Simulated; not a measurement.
**What a change does: single-point calculation on PtS2**

System: PtS2 (Fm-3m, 3 atoms in the cell).
Method of run 1: DFT PBE, scalar-relativistic, plane waves, PAW, spin-polarised.

The structure was built on a prototype by a generator; it need not be a known phase. Text and figures count atoms from 1; the logs count them from 0 in places.

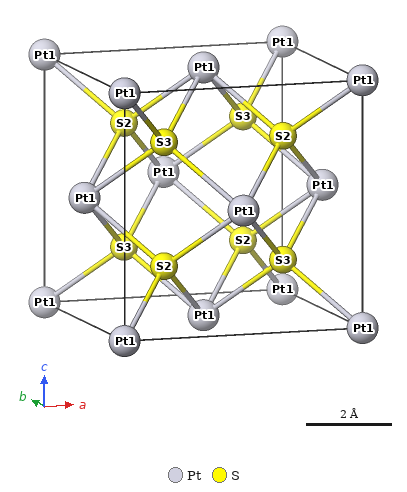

The structure (ball-and-stick view of the cell 4 times as large as that of the calculation, set on its symmetry axes, seen slightly off an axis; atoms are numbered from 1 in the order of the input). An atom can appear more than once, as a periodic image. Near neighbours in the periodic cell (some may lie outside the picture): Pt has 8 S at 2.57 Å; S has 4 Pt at 2.57 Å.

## The input, run 1
```yaml
crystal:
  lattice:
    - [0.0, 2.9659919, 2.9659919]
    - [2.9659919, 0.0, 2.9659919]
    - [2.9659919, 2.9659919, 0.0]
  atoms:
    - { symbol: Pt, position: [0.0, 0.0, 0.0], spin: 4.0 }
    - { symbol: S, position: [0.25, 0.25, 0.25] }
    - { symbol: S, position: [0.75, 0.75, 0.75] }
basis:
  ecutwfc: 420
  ecutrho_ratio: 4
kpoints:
  mp_grid: { grid: [6, 6, 6] }
hamiltonian:
  xc: pbe
  hubbard:
    sites:
      - { site: 0, l: d, u_eff: 0.0, starting_ns: [{ spin: up, occupation_matrix: s0up }, { spin: down, occupation_matrix: s0down }] }
    occupation_matrices:
      s0up:
        matrix:
          - [0.97, 0.0, 0.0, 0.0, 0.0]
          - [0.0, 0.97, 0.0, 0.0, 0.0]
          - [0.0, 0.0, 0.97, 0.0, 0.0]
          - [0.0, 0.0, 0.0, 0.97, 0.0]
          - [0.0, 0.0, 0.0, 0.0, 0.97]
      s0down:
        matrix:
          - [0.73413, 0.41042, 0.0, 0.0, 0.0]
          - [0.41042, 0.25587, 0.0, 0.0, 0.0]
          - [0.0, 0.0, 0.02, 0.0, 0.0]
          - [0.0, 0.0, 0.0, 0.02, 0.0]
          - [0.0, 0.0, 0.0, 0.0, 0.02]
    ns_hold: { iters: 12 }
scf:
  occupations: { method: gaussian, width: 0.05 }
  lower_state_search: "off"
  max_iter: 150
output:
  forces: true
  stress: true
  eigenvalues: true
  populations: true
  hubbard: { sites: [{ site: 0, l: d }] }
magnetization:
  spin_polarized: true
```

Launched with:
```bash
dft run input.yaml --threads 2 --pin off --max-ram 3072MiB --backend cpu --events-out ev --progress --plain --runs-dir out
```

Hardware: 2 threads of Arm Neoverse V1, 16 GiB of memory available, shared host.

## Output, shortened to warnings, some set-up lines, iterations and results (run 1)
```
Warning: crystal.symmetry: narrowed to the stabiliser of the occupation matrices — unitary ops 48 → 4; lowered by the specified shell (site 0, l: d); largest admitted image defect 4.4e-16, smallest excluded 4.1e-1 — at a splitting's scale: the group the occupation matrices' own texture admits
WARN: the starting moments were not kept: the SCF closed with an absolute magnetisation of 2.8e-6 μB, where they sum to 4 μB in size (1 site). That is at most 0.1 of that sum. Measured as dr2_m measures the in/out step, that magnetisation stands 9.7e-13 eV from none, at or under the dr2_threshold of 1.0e-7 eV: it is no larger than a step whose dr2_m would equal this threshold. The system may hold …
WARN: hamiltonian.hubbard: on 1 of 2 specified blocks the occupation matrix of this SCF's result fails the test of the specified filling. At site 0 ↓ (sites count from 0 in the list of atoms of the cell that this SCF solves) the least filled combination of the orbitals specified full has occupation 0.927, and the fullest combination of the orbitals specified empty has occupation 0.966; the …
Basis set: ecut = 420 eV, 965 PW (Γ), exchange–correlation on 60×60×60 points (8 copies of the dense FFT grid, shifted against one another)
Symmetry: 4 space group operations
k-points: 68 of 216
Initial density: superposition of atomic densities (chi_scale 0.1, normalization cell)
[...]
SCF iter   1: F=—  HF=-14317.441488 eV  |F-HF|=—  |Δ(HF+E_count)|=         —  Δρ=1.10e-1 (↑1.10e-1 ↓9.58e-2)  dr2=2.96e1  dr2_m=1.42e0  M=4.000 μB ∫|m|=4.005 μB  β_m=0.30  …
SCF iter   2: F=—  HF=-14307.706870 eV  |F-HF|=—  |Δ(HF+E_count)|=    9.73e0  Δρ=5.65e-2 (↑3.81e-2 ↓5.65e-2)  dr2=1.38e0  dr2_m=6.98e-1  M=3.793 μB ∫|m|=3.794 μB  β_m=0.30  …
SCF iter   3: F=—  HF=-14307.951621 eV  |F-HF|=—  |Δ(HF+E_count)|=   2.45e-1  Δρ=8.06e-2 (↑2.73e-2 ↓8.06e-2)  dr2=3.51e0  dr2_m=1.13e0  M=2.504 μB ∫|m|=2.576 μB  β_m=0.30  …
SCF iter   4: F=—  HF=-14309.382133 eV  |F-HF|=—  |Δ(HF+E_count)|=    1.43e0  Δρ=5.50e-2 (↑4.06e-2 ↓5.50e-2)  dr2=6.90e0  dr2_m=2.10e-1  M=3.944 μB ∫|m|=3.952 μB  β_m=1.00  …
SCF iter   5: F=—  HF=-14307.661292 eV  |F-HF|=—  |Δ(HF+E_count)|=    1.72e0  Δρ=1.91e-2 (↑1.91e-2 ↓1.06e-2)  dr2=2.98e-1  dr2_m=3.90e-2  M=3.750 μB ∫|m|=3.758 μB  β_m=0.30  …
[... 17 lines ...]
SCF iter  23: F=-14326.375227 eV  HF=-14326.375227 eV  |F-HF|=3.94e-8  |Δ(HF+E_count)|=   4.20e-6  Δρ=1.09e-5 (↑1.09e-5 ↓9.59e-6)  dr2=7.76e-8  dr2_m=3.86e-8  M=0.000 μB …
SCF iter  24: F=-14326.375227 eV  HF=-14326.375227 eV  |F-HF|=4.02e-10  |Δ(HF+E_count)|=   1.06e-7  Δρ=2.91e-6 (↑2.91e-6 ↓2.42e-6)  dr2=3.98e-9  dr2_m=2.68e-9  M=0.000 μB …
SCF iter  25: F=-14326.375227 eV  HF=-14326.375227 eV  |F-HF|=1.76e-10  |Δ(HF+E_count)|=   3.91e-9  Δρ=5.83e-7 (↑4.94e-7 ↓5.83e-7)  dr2=1.12e-10  dr2_m=1.04e-10  M=0.000 μB …
SCF iter  26: F=-14326.375227 eV  HF=-14326.375227 eV  |F-HF|=1.82e-12  |Δ(HF+E_count)|=  2.84e-10  Δρ=9.34e-8 (↑9.34e-8 ↓6.81e-8)  dr2=3.22e-12  dr2_m=2.36e-12  M=0.000 μB …
SCF 1 converged in 26 iterations: F = -14326.375227 eV  dr2 = 3.22e-12
SCF converged after 26 iterations
Magnetization: 0.0000 μB (15.0000 up, 15.0000 down)
Absolute magnetization: 0.0000 μB (∫|ρ↑−ρ↓|, with the PAW one-centre terms)
Spin contamination: 0.0000 ħ² per cell (⟨S²⟩ above its minimum at these occupations)
Per-site moments (μB) at R_I (Å): [(-3.713650775114346e-7, 1.059557537287786), (1.006799543417674e-6, 1.059557537287786), (1.006799543429032e-6, 1.059557537287786)]
Free energy (F): -14326.375227 eV
Harris-Foulkes:  -14326.375227 eV  (|F-HF|=1.82e-12)
Internal energy: -14326.373142 eV  (E = F + TS)
E sigma→0 (E₀):  -14326.374184 eV
Entropy (-TS):   -0.002086 eV (-0.695 meV/atom)
Fermi energy:    12.723527 eV
--- Per-component energies (eV) ---
  E_band       = -278.587017
  E_kinetic    = 846.520753
  E_local      = -2597.213925  (includes V_loc(G=0)·N_el)
  E_nonlocal   = 258.726237
  E_hartree    = 993.253690
  E_xc         = -454.387392
  E_vxc        = -475.674439  (∫ρ·V_xc dr)
  E_paw        = -10653.909118  (= ΣΔE_a)
  E_vpaw       = -297.453160  (= ΣTr[D̂ρ^β])
  E_aug_tail   = 0.000203  (compensation charges beyond the density's cutoff)
  E_ewald      = -2719.363590
  E_smearing   = -0.002086  (= −TS)
  E_closure    = -0.000000  (closes the sum)
  Σ components = -14326.375227   (vs F -14326.375227, Δ=0.00e0)
--- Specified on-site occupations, and those of the state reported ---
  electrons in the specified blocks: 5.9000 specified, 8.7029 found
  site 0 (l=d) ↓: largest change of an orbital's occupation 0.9463; electrons 1.0500 specified, 4.3514 found; spectral distance 1.6584
  site 0 (l=d) ↑: largest change of an orbital's occupation 0.1637; electrons 4.8500 specified, 4.3514 found; spectral distance 0.2836
--- Forces (eV/Å), atoms counted from 1 ---
  atom   1  Pt     0.00000000     0.00000000     0.00000000
  atom   2  S      0.00000000     0.00000008     0.00000000
  atom   3  S      0.00000000    -0.00000008     0.00000000
  max |Σ_I F_I| component: 0.00e0 eV/Å
--- Stress (GPa, compression-positive) ---
        2.667996       0.000000      -0.000001
        0.000000       2.667996       0.000000
       -0.000001       0.000000       2.667995
  P = ⅓ Tr σ = 2.6680 GPa (26.680 kbar)
Occupation matrices written to [file]
--- Löwdin populations: 3 sites ---
  site symbol       q [e]    m [muB]
     0     Pt     17.4019    -0.0000
     1      S      6.1686     0.0000
     2      S      6.1686     0.0000
  spilling = 0.008693 (of n_electrons = 30.000000)
--- Occupation matrices: 1 shell (run DFT+U table (all-electron-ortho-atomic); ε = 2.00e-2, provisional) ---
  Pt0 d_5D: site group Oh (m-3m)
  Pt0 d_5D up     Tr n = 4.3514  λ = 0.806 0.806 0.806 0.966 0.966  [3× xz 0.33 (T2g 1.00) T2g(1.00) | 2× z2 0.50 (Eg 1.00) Eg(1.00)]
[...]
```

For run 2 the input was changed thus:
```diff
-    - { symbol: Pt, position: [0.0, 0.0, 0.0], spin: 4.0 }
+    - { symbol: Pt, position: [0.0, 0.0, 0.0], spin: 2.0 }
-          - [0.0, 0.0, 0.0, 0.0, 0.97]
+          - [0.0, 0.0, 0.0, 0.0, 0.02]
-          - [0.73413, 0.41042, 0.0, 0.0, 0.0]
-          - [0.41042, 0.25587, 0.0, 0.0, 0.0]
+          - [0.73413, 0.0, 0.0, 0.41042, 0.0]
+          - [0.0, 0.73413, 0.0, 0.0, 0.41042]
-          - [0.0, 0.0, 0.0, 0.02, 0.0]
-          - [0.0, 0.0, 0.0, 0.0, 0.02]
+          - [0.41042, 0.0, 0.0, 0.25587, 0.0]
+          - [0.0, 0.41042, 0.0, 0.0, 0.25587]
```

Predict how the results change.

The energy is the same within 0.01 meV per atom. The number of SCF iterations is the same.

## Output, shortened to warnings, some set-up lines, iterations and results (run 2)
```
Warning: crystal.symmetry: narrowed to the stabiliser of the occupation matrices — unitary ops 48 → 4; lowered by the specified shell (site 0, l: d); largest admitted image defect 4.4e-16, smallest excluded 8.2e-1 — at a splitting's scale: the group the occupation matrices' own texture admits
WARN: the starting moments were not kept: the SCF closed with an absolute magnetisation of 1.5e-6 μB, where they sum to 2 μB in size (1 site). That is at most 0.1 of that sum. Measured as dr2_m measures the in/out step, that magnetisation stands 2.7e-13 eV from none, at or under the dr2_threshold of 1.0e-7 eV: it is no larger than a step whose dr2_m would equal this threshold. The system may hold …
WARN: hamiltonian.hubbard: on 2 of 2 specified blocks the occupation matrix of this SCF's result fails the test of the specified filling. At site 0 ↑ (sites count from 0 in the list of atoms of the cell that this SCF solves) the least filled combination of the orbitals specified full has occupation 0.806, and the fullest combination of the orbitals specified empty has occupation 0.806; the …
Basis set: ecut = 420 eV, 965 PW (Γ), exchange–correlation on 60×60×60 points (8 copies of the dense FFT grid, shifted against one another)
Symmetry: 4 space group operations
k-points: 68 of 216
Initial density: superposition of atomic densities (chi_scale 0.1, normalization cell)
[...]
SCF iter   1: F=—  HF=-14316.134560 eV  |F-HF|=—  |Δ(HF+E_count)|=         —  Δρ=1.10e-1 (↑1.10e-1 ↓1.03e-1)  dr2=3.04e1  dr2_m=1.01e0  M=2.000 μB ∫|m|=2.095 μB  β_m=0.30  …
SCF iter   2: F=—  HF=-14306.815931 eV  |F-HF|=—  |Δ(HF+E_count)|=    9.32e0  Δρ=4.92e-2 (↑2.53e-2 ↓4.92e-2)  dr2=4.96e-1  dr2_m=3.54e-1  M=1.646 μB ∫|m|=1.786 μB  β_m=0.30  …
SCF iter   3: F=—  HF=-14306.841276 eV  |F-HF|=—  |Δ(HF+E_count)|=   2.53e-2  Δρ=3.60e-2 (↑1.86e-2 ↓3.60e-2)  dr2=2.88e-1  dr2_m=1.87e-1  M=1.693 μB ∫|m|=1.847 μB  β_m=1.00  …
SCF iter   4: F=—  HF=-14306.946741 eV  |F-HF|=—  |Δ(HF+E_count)|=   1.05e-1  Δρ=2.70e-2 (↑1.32e-2 ↓2.70e-2)  dr2=1.02e0  dr2_m=5.86e-2  M=1.270 μB ∫|m|=1.646 μB  β_m=0.30  …
SCF iter   5: F=—  HF=-14306.930986 eV  |F-HF|=—  |Δ(HF+E_count)|=   1.58e-2  Δρ=1.77e-2 (↑8.55e-3 ↓1.77e-2)  dr2=4.28e-1  dr2_m=3.36e-2  M=1.871 μB ∫|m|=2.012 μB  β_m=1.00  …
[... 17 lines ...]
SCF iter  23: F=-14326.375227 eV  HF=-14326.375227 eV  |F-HF|=6.18e-8  |Δ(HF+E_count)|=   3.48e-6  Δρ=7.93e-6 (↑7.45e-6 ↓7.93e-6)  dr2=3.73e-8  dr2_m=1.99e-8  M=0.000 μB …
SCF iter  24: F=-14326.375227 eV  HF=-14326.375227 eV  |F-HF|=1.41e-9  |Δ(HF+E_count)|=   9.03e-8  Δρ=2.29e-6 (↑2.29e-6 ↓2.01e-6)  dr2=3.03e-9  dr2_m=1.46e-9  M=0.000 μB …
SCF iter  25: F=-14326.375227 eV  HF=-14326.375227 eV  |F-HF|=1.89e-10  |Δ(HF+E_count)|=   3.44e-9  Δρ=4.95e-7 (↑3.92e-7 ↓4.95e-7)  dr2=1.23e-10  dr2_m=5.80e-11  M=0.000 μB …
SCF iter  26: F=-14326.375227 eV  HF=-14326.375227 eV  |F-HF|=3.64e-12  |Δ(HF+E_count)|=  2.69e-10  Δρ=7.41e-8 (↑7.41e-8 ↓6.41e-8)  dr2=3.92e-12  dr2_m=8.57e-13  M=0.000 μB …
SCF 1 converged in 26 iterations: F = -14326.375227 eV  dr2 = 3.92e-12
SCF converged after 26 iterations
Magnetization: 0.0000 μB (15.0000 up, 15.0000 down)
Absolute magnetization: 0.0000 μB (∫|ρ↑−ρ↓|, with the PAW one-centre terms)
Spin contamination: 0.0000 ħ² per cell (⟨S²⟩ above its minimum at these occupations)
Per-site moments (μB) at R_I (Å): [(-2.558395817431586e-7, 1.059557537287786), (5.106840997648633e-7, 1.059557537287786), (5.106840997772446e-7, 1.059557537287786)]
Free energy (F): -14326.375227 eV
Harris-Foulkes:  -14326.375227 eV  (|F-HF|=3.64e-12)
Internal energy: -14326.373142 eV  (E = F + TS)
E sigma→0 (E₀):  -14326.374184 eV
Entropy (-TS):   -0.002086 eV (-0.695 meV/atom)
Fermi energy:    12.723527 eV
--- Per-component energies (eV) ---
  E_band       = -278.587018
  E_kinetic    = 846.520753
  E_local      = -2597.213918  (includes V_loc(G=0)·N_el)
  E_nonlocal   = 258.726236
  E_hartree    = 993.253683
  E_xc         = -454.387392
  E_vxc        = -475.674440  (∫ρ·V_xc dr)
  E_paw        = -10653.909117  (= ΣΔE_a)
  E_vpaw       = -297.453160  (= ΣTr[D̂ρ^β])
  E_aug_tail   = 0.000203  (compensation charges beyond the density's cutoff)
  E_ewald      = -2719.363590
  E_smearing   = -0.002086  (= −TS)
  E_closure    = 0.000000  (closes the sum)
  Σ components = -14326.375227   (vs F -14326.375227, Δ=0.00e0)
--- Specified on-site occupations, and those of the state reported ---
  electrons in the specified blocks: 5.9000 specified, 8.7029 found
  site 0 (l=d) ↓: largest change of an orbital's occupation 0.9463; electrons 2.0000 specified, 4.3514 found; spectral distance 1.3619
  site 0 (l=d) ↑: largest change of an orbital's occupation 0.7863; electrons 3.9000 specified, 4.3514 found; spectral distance 0.8197
--- Forces (eV/Å), atoms counted from 1 ---
  atom   1  Pt     0.00000000     0.00000000     0.00000000
  atom   2  S      0.00000005     0.00000000     0.00000000
  atom   3  S     -0.00000005     0.00000000     0.00000000
  max |Σ_I F_I| component: 0.00e0 eV/Å
--- Stress (GPa, compression-positive) ---
        2.667997       0.000000       0.000000
        0.000000       2.667995      -0.000000
        0.000000      -0.000000       2.667991
  P = ⅓ Tr σ = 2.6680 GPa (26.680 kbar)
Occupation matrices written to [file]
--- Löwdin populations: 3 sites ---
  site symbol       q [e]    m [muB]
     0     Pt     17.4019    -0.0000
     1      S      6.1686     0.0000
     2      S      6.1686     0.0000
  spilling = 0.008693 (of n_electrons = 30.000000)
--- Occupation matrices: 1 shell (run DFT+U table (all-electron-ortho-atomic); ε = 2.00e-2, provisional) ---
  Pt0 d_5D: site group Oh (m-3m)
  Pt0 d_5D up     Tr n = 4.3514  λ = 0.806 0.806 0.806 0.966 0.966  [3× xz 0.33 (T2g 1.00) T2g(1.00) | 2× z2 0.50 (Eg 1.00) Eg(1.00)]
[...]
```

## The two runs side by side

```csv
quantity,run 1,run 2
outcome,converged,converged
free energy per atom (eV),−4775.4584,−4775.4584
"energy per atom, smearing taken to zero (eV)",−4775.4581,−4775.4581
gap on the mesh (eV),0.00,0.00
net moment of the cell (μB),0.00,0.00
absolute moment of the cell (μB),0.00,0.00
pressure (GPa),2.67,2.67
largest force (eV/Å),0.000,0.000
SCF iterations,26,26
irreducible k-points,68,68
plane waves at Γ,965,965
wall time (shared host),14 s,13 s
```

For both runs: Warnings: some starting moments were not kept; the typed occupations were not kept; the occupation matrices lower the symmetry. Spin–orbit coupling is left out, which matters for Pt.
